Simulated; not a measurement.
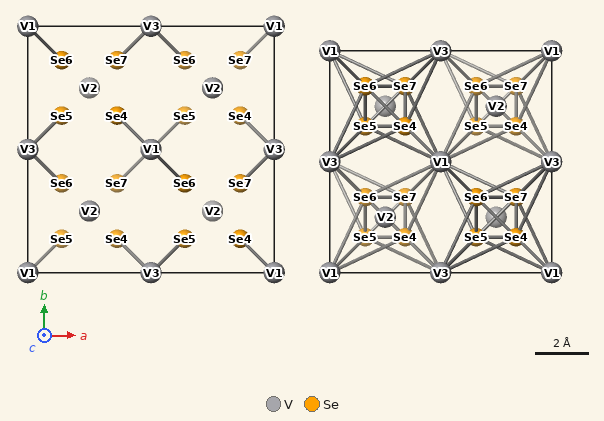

Two geometries of crystalline V$_{3}$Se$_{4}$ (a generated structure, set up in F-43m) (coarse preliminary run), drawn at one scale. One is the start of a relaxation, the other its converged end. The picture is a ball-and-stick view of the conventional cell (4 times the calculation's cell), seen along the c axis. Lengths and directions refer to the drawn axes.

The calculation used an electronic-structure code, DFT PBE, scalar-relativistic, plane waves, PAW. Settings: plane-wave cutoff 420 eV; k-point mesh 4 × 4 × 4; occupations gaussian; smearing width 0.1 eV; collinear spin; cell and atoms relaxed; force threshold 0.04 eV/Å; at most 70 steps.

**Which geometry has the lower energy?**

The left one is the relaxed one. The energy falls by 9.865 eV per cell of the calculation in 6 accepted moves (8 points after the start). The largest force component goes from 9.4 to 0.0076 eV/Å. Pressure: 27.92 GPa at the start and 0.07 GPa at the end. The SCF was repeated twice at an unchanged geometry on a basis and grid sized afresh for the cell, which shifted the energy by 59.1 meV per cell of the calculation at most. The largest moves relative to the cell, 0.36 Å, are those of Se4, Se5, Se6 and Se7. Se6 goes along [−1 1 1]. V stays in place. The drawn cell changes as follows: a = b = c 8.448 → 9.382 Å (+11.1 %); the volume changes by +37.0 %. Near-neighbour distances that change, for instance: Se4–Se5 2.154 → 2.985 Å, V3–Se4 3.450 → 3.859 Å, V1–Se4 2.339 → 2.235 Å. Near contacts open: Se4–Se5 (2.15 → 2.98 Å), Se4–Se6 (2.15 → 2.98 Å), Se4–Se7 (2.15 → 2.98 Å), Se5–Se6 (2.15 → 2.98 Å). The space group stays F-43m (No. 216). The run took 100 s on 1 thread of Intel(R) Xeon(R) 6975P-C (Granite Rapids), with other jobs on the host, peak memory 0.6 GiB.
